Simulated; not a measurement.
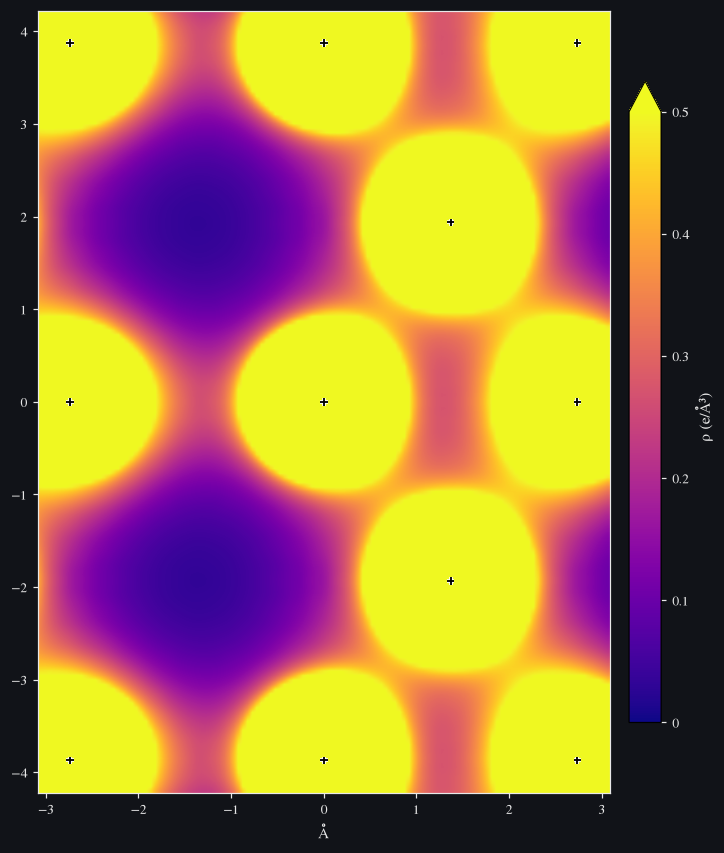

The valence electron density on a plane through atoms (crosses mark nuclei in the plane).

These are results of an electronic-structure code, DFT PBE, scalar-relativistic, plane waves, PAW, not measurements.

Candidates:
A. YAu, a = 3.60 Å, b = 3.60 Å, c = 3.60 Å, α = 90.00°, β = 90.00°, γ = 90.00°. Space group Pm-3m; a generated structure, not necessarily the stable one.
B. Co$_{2}$Ge, a = 5.48 Å, b = 5.48 Å, c = 5.48 Å, α = 90.00°, β = 90.00°, γ = 90.00°. Space group F-43m; a generated structure, not necessarily the stable one; spin-polarised.
C. MnBr$_{2}$, a = 6.72 Å, b = 3.87 Å, c = 7.21 Å, α = 90.00°, β = 90.06°, γ = 90.00°. Space group C2/m; a generated structure, not necessarily the stable one; spin-polarised.

> Which system is this?

Candidate B: Co$_{2}$Ge on the (101) plane of the conventional cell, which holds Co and Ge. Co–Ge (2.37 Å): the density is about 0.45 e/Å³ at the midpoint. Co–Co (2.37 Å): ρ is about 0.42 e/Å³ halfway.

Time and hardware: 3 timed runs behind this (inputs of 2 to 6 atoms) took 5.9 s to 3.3 min of wall time each, on 1 to 3 threads of Arm Neoverse V2 or Intel Xeon Platinum 8259CL (Skylake/Cascade Lake). The hosts were shared, and the program was a development build.
